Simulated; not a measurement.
**Run report: Al₃GaN₄, band-structure calculation (part 2 of 2)**

Continued. System: Al₃GaN₄ (8 atoms in the cell). Method: DFT, HSE06, plane waves, PAW, no spin polarisation; cutoff 420 eV, 4×4×4 k-mesh, fixed occupations. The structure was built on a prototype by a generator; it need not be a known phase. The geometry comes from this level: r2SCAN.

Geometry of the input (Å; fractional positions):
```
4.4012  0.0000  0.0000
0.0000  4.4012  0.0000
0.0000  0.0000  4.4012
Al 0.5000  0.0000  0.0000
N  0.7555  0.2445  0.2445
Al 0.0000  0.5000  0.0000
N  0.2445  0.7555  0.2445
Al 0.0000  0.0000  0.5000
N  0.2445  0.2445  0.7555
Ga 0.5000  0.5000  0.5000
N  0.7555  0.7555  0.7555
```

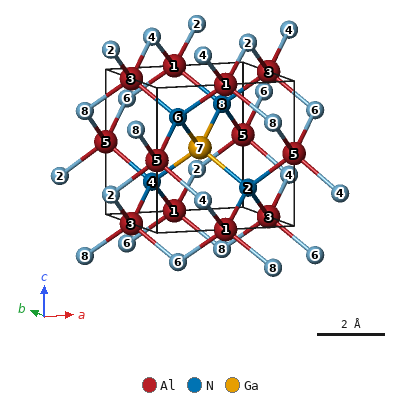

**Figure 1.** The input geometry (ball-and-stick view of the cell of the calculation, seen slightly off an axis; neighbours outside the cell are drawn fainter; atoms are numbered from 1 in the order of the input). An atom can appear more than once, as a periodic image.

What the program printed, continued:
```
SCF iter   1: F=—  HF=-6942.372598 eV  |F-HF|=—  |Δ(HF+E_count)|=         —  Δρ=1.05e-2  dr2=3.94e-2  ethr=6.65e-6  ⟨swp⟩=8.2  Hψ=1438  notcnv=0
preconditioner: auto → none  [insulator: Δε(μ)=4.600 eV  Ē_g=16.490 eV  n_scr=18 (ndim 8)  ℏωp=26.1 eV  f_vac=0.000]
SCF iter   2: F=—  HF=-6942.354413 eV  |F-HF|=—  |Δ(HF+E_count)|=   1.82e-2  Δρ=3.23e-3  dr2=6.31e-3  ethr=6.65e-6  ⟨swp⟩=4.0  Hψ=1007  notcnv=0
SCF iter   3: F=—  HF=-6942.369478 eV  |F-HF|=—  |Δ(HF+E_count)|=   1.51e-2  Δρ=2.61e-3  dr2=2.60e-3  ethr=6.65e-6  ⟨swp⟩=4.1  Hψ=950  notcnv=0
iter 4 solved again at ethr=5.25e-7 eV; its pass at ethr=5.89e-6 eV (dr2=2.20e-4 eV) is discarded
SCF iter   4: F=—  HF=-6942.368774 eV  |F-HF|=—  |Δ(HF+E_count)|=   7.04e-4  Δρ=8.08e-4  dr2=2.32e-4  ethr=5.25e-7  ⟨swp⟩=3.4  Hψ=1247  notcnv=0
SCF iter   5: F=—  HF=-6942.368954 eV  |F-HF|=—  |Δ(HF+E_count)|=   1.79e-4  Δρ=2.42e-4  dr2=3.08e-5  ethr=5.14e-7  ⟨swp⟩=4.1  Hψ=663  notcnv=0  defer=2
SCF iter   6: F=-6942.368946 eV  HF=-6942.368945 eV  |F-HF|=1.06e-6  |Δ(HF+E_count)|=   9.21e-6  Δρ=4.19e-5  dr2=2.69e-6  ethr=6.97e-8  ⟨swp⟩=3.6  Hψ=831  notcnv=0  defer=1
SCF 2 stopped early in 6 iterations: F = -6942.368946 eV  dr2 = 2.69e-6
  Residual-converged pass: ⟨swp⟩=3.9  Hψ=775  notcnv=0  max |occ|·‖R‖ = 5.8e-6 eV (tolerance 6.7e-6 eV)  dr2=2.75e-6  dr2_onsite=2.95e-7  max |Δocc| = 0.0e0
  greatest PAW one-centre occupation: 0.996 electrons in one spin orbital (limit 2), on the Ga atom at site 6 (counted from 0), in its partial waves of l = 2
hybrid outer 1: dexx = +1.780e-2 eV, tail = 4.12e-5 eV
Exchange kernel: α = 0.2500, screened, ω = 0.2079 Å⁻¹, Wigner–Seitz truncation, v(0) = 1041.3615 eV·Å³, q-mesh 4×4×4, nearest image of the exchange supercell L = 17.60 Å, pair-density grid 24×24×24, without the augmentation charges, whose exchange is taken in its separable form by FFT convolution over the k-point mesh (sized by the pseudopotential files, 30×30×30 at the most), smooth part of the exact exchange by density-matrix convolution
Frozen-core exchange: fock
SCF iter   1: F=—  HF=-6942.368649 eV  |F-HF|=—  |Δ(HF+E_count)|=         —  Δρ=2.70e-5  dr2=4.03e-7  ethr=4.90e-7  ⟨swp⟩=3.3  Hψ=654  notcnv=0
preconditioner: auto → none  [insulator: Δε(μ)=4.630 eV  Ē_g=16.427 eV  n_scr=18 (ndim 8)  ℏωp=26.1 eV  f_vac=0.000]
SCF iter   2: F=—  HF=-6942.368650 eV  |F-HF|=—  |Δ(HF+E_count)|=   1.23e-6  Δρ=1.79e-5  dr2=1.74e-7  ethr=7.65e-10  ⟨swp⟩=6.3  Hψ=1165  notcnv=0  defer=14
SCF iter   3: F=—  HF=-6942.368650 eV  |F-HF|=—  |Δ(HF+E_count)|=   4.00e-8  Δρ=6.22e-6  dr2=1.51e-8  ethr=3.87e-10  ⟨swp⟩=3.7  Hψ=709  notcnv=0
SCF iter   4: F=-6942.368650 eV  HF=-6942.368650 eV  |F-HF|=1.49e-9  |Δ(HF+E_count)|=   2.70e-8  Δρ=1.71e-6  dr2=1.26e-9  ethr=3.17e-11  ⟨swp⟩=5.4  Hψ=984  notcnv=0  defer=5
SCF 3 converged in 4 iterations: F = -6942.368650 eV  dr2 = 1.26e-9
  Residual-converged pass: ⟨swp⟩=3.0  Hψ=658  notcnv=0  max |occ|·‖R‖ = 8.8e-7 eV (tolerance 8.9e-7 eV)  dr2=1.26e-9  dr2_onsite=1.14e-9  max |Δocc| = 0.0e0
hybrid outer 2: dexx = +6.069e-7 eV, tail = 1.85e-8 eV, Δε = 2.71e-3 eV (about 6.90e-5 eV left of the loop's levels), ΔF = 2.46e-4 eV/Å (tail 1.32e-4)
NSCF: frozen V_eff on 6 k-points
hybrid SCF converged: 2 outer / 10 inner (+2 warm-up), last move |dexx| = 6.07e-7 eV, tail = 1.85e-8 eV
Stability not checked: this state was not tested for a lower state beside it, because the functional holds exact exchange (a hybrid, or Hartree-Fock), whose exchange loop this test does not read (fock_operator; see scf.lower_state_search)
Free energy (F): -6942.368650 eV
Frozen-core exchange: fock
Harris-Foulkes:  -6942.368650 eV  (|F-HF|=1.49e-9)
Internal energy: -6942.368650 eV  (E = F + TS)
E sigma→0 (E₀):  -6942.368650 eV
Fermi energy:    6.766776 eV
--- Per-component energies (eV) ---
  E_band       = -47.090625
  E_kinetic    = 726.706601
  E_local      = -3068.335850  (includes V_loc(G=0)·N_el)
  E_nonlocal   = 637.603878
  E_hartree    = 1352.278820
  E_xc         = -351.417920
  E_vxc        = -368.027577  (∫ρ·V_xc dr)
  E_exx        = -115.763876  (= α·E_x^exact, valence–valence)
  E_paw        = -3876.292163  (= ΣΔE_a)
  E_vpaw       = -448.066016  (= ΣTr[D̂ρ^β])
  E_aug_tail   = 0.000332  (compensation charges beyond the density's cutoff)
  E_ewald      = -2247.037587
  E_core_change = -0.110885  (= ΣΔE_core)
  E_smearing   = -0.000000  (= −TS)
  E_closure    = 0.000000  (closes the sum)
  Σ components = -6942.368650   (vs F -6942.368650, Δ=-9.09e-13)
--- Forces (eV/Å), atoms counted from 1 ---
  atom   1  Al    -0.00000000     0.00000000     0.00000000
  atom   2  N     -0.01568226     0.01568226     0.01568226
  atom   3  Al    -0.00000000     0.00000000     0.00000000
  atom   4  N      0.01568226    -0.01568226     0.01568226
  atom   5  Al    -0.00000000     0.00000000     0.00000000
  atom   6  N      0.01568226     0.01568226    -0.01568226
  atom   7  Ga    -0.00000000     0.00000000     0.00000000
  atom   8  N     -0.01568226    -0.01568226    -0.01568226
  max |Σ_I F_I| component: 1.11e-16 eV/Å
--- Stress (GPa, compression-positive) ---
       -0.483331      -0.000000      -0.000000
       -0.000000      -0.483331      -0.000000
       -0.000000      -0.000000      -0.483331
  P = ⅓ Tr σ = -0.4833 GPa (-4.833 kbar)
--- Band table (eV; the first three rows and the last of 10) ---
  k-point 0: bands = ["-9.9037", "-8.6259", "-8.6259", "-8.6259", "-8.0586", "-8.0586", "-6.5089", "-6.5089", "-6.5089", "0.6612", "1.4721", "1.4721", "4.5837", "4.5837", "4.5837", "4.6262", "4.6262", "4.6262", "6.7668", "6.7668", "6.7668", "11.3970", "11.3970", "11.3970", "11.6175", "15.3456", "16.8928"]
  k-point 1: bands = ["-9.6246", "-8.6447", "-8.6403", "-8.6403", "-8.0565", "-8.0493", "-7.0451", "-6.4566", "-6.4566", "1.1525", "1.7907", "2.0397", "3.9160", "4.0126", "4.0987", "4.0987", "4.8694", "4.8694", "5.5709", "6.4138", "6.4138", "12.2099", "12.6702", "12.6702", "12.9439", "16.1819", "17.5794"]
  k-point 2: bands = ["-9.1570", "-8.7401", "-8.6542", "-8.6542", "-8.0545", "-8.0213", "-7.6826", "-6.4037", "-6.4037", "1.9255", "2.4061", "2.8172", "3.1644", "3.3637", "3.6780", "3.6780", "3.9416", "5.4307", "5.4307", "5.7570", "5.7570", "13.7592", "13.8593", "14.2740", "14.2740", "17.0485", "18.0989"]
  k-point 9: bands = ["-8.8591", "-8.8591", "-8.8591", "-8.0288", "-8.0288", "-7.8499", "-6.9061", "-6.9061", "-6.9061", "-0.2663", "0.3146", "0.3146", "0.3146", "5.9377", "5.9377", "5.9377", "6.0701", "6.0701", "6.3931", "6.3931", "6.3931", "13.8781", "15.2703", "15.2703", "15.2703", "18.0019", "18.1798"]
```

File bands.tsv:
```
# k_distance	band_0	band_1	band_2	band_3	band_4	band_5	band_6	band_7	band_8	band_9	band_10	band_11	band_12	band_13	band_14	band_15	band_16	band_17	band_18	band_19	band_20	band_21	band_22	band_23	band_24	band_25	band_26
# fermi_ev = 6.766776
# lock_threshold_ev = 1e-6
# [0, 0, 0] at k_distance = 0.000000
# [0, 0.5, 0] at k_distance = 0.713797
# [0.5, 0.5, 0] at k_distance = 1.427594
# [0.5, 0.5, 0.5] at k_distance = 2.141392
# [-0.109375, -0.109375, 0] at k_distance = 3.563749
# [-0.018229, 0, 0] at k_distance = 3.767002
# levels_relative_to = fermi_ev
# free_energy_ev = -6942.368650
# largest_residual_norms_ev = 4.319e-4 6.369e-4 6.377e-4 1.035e-3 1.123e-3 7.913e-4 4.104e-4 3.764e-4 4.264e-4 5.689e-4 6.918e-4 6.488e-4 8.519e-4 7.876e-4 8.610e-4 8.597e-4 8.268e-4 9.656e-4 7.491e-4 8.477e-4 8.796e-4 9.419e-4 6.625e-4 1.017e-3 1.187e-3 2.458e-3 1.927e-3
0.000000	-16.670526	-15.392708	-15.392708	-15.392708	-14.825392	-14.825392	-13.275724	-13.275724	-13.275724	-6.105623	-5.294642	-5.294642	-2.183088	-2.183088	-2.183088	-2.140550	-2.140550	-2.140550	0.000000	0.000000	0.000000	4.630224	4.630224	4.630224	4.850743	8.578796	10.125996
0.713797	-15.923748	-15.506876	-15.420967	-15.420967	-14.821262	-14.788036	-14.449415	-13.170526	-13.170526	-4.841284	-4.360684	-3.949623	-3.602330	-3.403106	-3.088774	-3.088774	-2.825178	-1.336093	-1.336093	-1.009816	-1.009816	6.992443	7.092482	7.507194	7.507194	10.281686	11.332143
1.427594	-15.685514	-15.591302	-15.591302	-14.860727	-14.796249	-14.649149	-13.881490	-13.881490	-13.827229	-5.407229	-4.778758	-4.744457	-4.744457	-2.882339	-2.882287	-2.882287	-2.765468	-0.944170	-0.641315	-0.551585	-0.551585	9.049004	9.073904	9.073904	9.325235	9.614967	10.438739
2.141392	-15.625913	-15.625913	-15.625913	-14.795601	-14.795601	-14.616706	-13.672905	-13.672905	-13.672905	-7.033126	-6.452191	-6.452191	-6.452191	-0.829067	-0.829067	-0.829067	-0.696691	-0.696691	-0.373667	-0.373667	-0.373667	7.111289	8.503546	8.503546	8.503546	11.235092	11.413026
3.563749	-16.559911	-15.412536	-15.400506	-15.382173	-14.823759	-14.822485	-13.396697	-13.359931	-13.254947	-5.902484	-5.152254	-5.117610	-2.730990	-2.253347	-2.247034	-2.228070	-2.197680	-2.061898	-0.660538	-0.148090	0.001069	5.049694	5.056821	5.123593	5.480342	8.964654	10.416124
3.767002	-16.668950	-15.392773	-15.392773	-15.392765	-14.825371	-14.825314	-13.279105	-13.275309	-13.275309	-6.102485	-5.292822	-5.291520	-2.186301	-2.184005	-2.184005	-2.144794	-2.141488	-2.141488	-0.008472	-0.001933	-0.001933	4.633459	4.638244	4.638244	4.861755	8.584447	10.129558
```

File v_z.tsv:
```
# z_ang	v_es[eV]	v_tot[eV]
# format = dft-planar-average/11
# xc	hse06
# density_cutoff_ev	1680
# datasets	Al=:simpson_from_first_knot:soft:fock:shift=0	N=:simpson_from_first_knot:soft:fock:shift=0	Ga=:simpson_from_first_knot:soft:fock:shift=0
# lattice	4.401239523	0.000000000	0.000000000
# lattice	0.000000000	4.401239523	0.000000000
# lattice	0.000000000	0.000000000	4.401239523
# sites	8
# site	13	2.200619761	0.000000000	0.000000000
# site	7	3.325312188	1.075927335	1.075927335
# site	13	0.000000000	2.200619761	0.000000000
# site	7	1.075927335	3.325312188	1.075927335
# site	13	0.000000000	0.000000000	2.200619761
# site	7	1.075927335	1.075927335	3.325312188
# site	31	2.200619761	2.200619761	2.200619761
# site	7	3.325312188	3.325312188	3.325312188
0.000000	5.414870e0	-3.047598e0
0.146708	5.369502e0	-3.102261e0
0.293416	5.249112e0	-3.270846e0
0.440124	4.766292e0	-3.858875e0
0.586832	3.890610e0	-4.884247e0
0.733540	3.034277e0	-6.007827e0
0.880248	2.426416e0	-6.867184e0
1.026956	2.154242e0	-7.247672e0
1.173664	2.320205e0	-7.085124e0
1.320372	2.844392e0	-6.470789e0
1.467080	3.498239e0	-5.635152e0
1.613788	4.159515e0	-4.784128e0
1.760496	4.590908e0	-4.244175e0
1.907204	4.592073e0	-4.172527e0
2.053912	4.468445e0	-4.270181e0
2.200620	4.439066e0	-4.296347e0
2.347328	4.468445e0	-4.270181e0
2.494036	4.592073e0	-4.172527e0
2.640744	4.590908e0	-4.244175e0
2.787452	4.159515e0	-4.784128e0
2.934160	3.498239e0	-5.635152e0
3.080868	2.844392e0	-6.470789e0
3.227576	2.320205e0	-7.085124e0
3.374284	2.154242e0	-7.247672e0
3.520992	2.426416e0	-6.867184e0
3.667700	3.034277e0	-6.007827e0
3.814408	3.890610e0	-4.884247e0
3.961116	4.766292e0	-3.858875e0
4.107824	5.249112e0	-3.270846e0
4.254532	5.369502e0	-3.102261e0
```

Summary:

- outcome: converged
- space group (tolerance 0.01 Å): P-43m (215)
- electrons treated: 42
- free energy: −6942.3687 eV
- Fermi energy: 6.767 eV
- gap on the k-point mesh: 4.63 eV
- pressure: −0.48 GPa
- largest force (length of the vector): 0.027 eV/Å
- hardware: 4 threads of Intel Xeon (Sapphire Rapids), 32 GiB of memory available, shared host
- wall time: 37 s (CPU time 2.1 min)
- peak memory: 1.5 GiB

Remarks:

The program warns: the exchange loop's threshold is looser than advised for the stress; the SCF threshold is looser than advised for the printed stress.
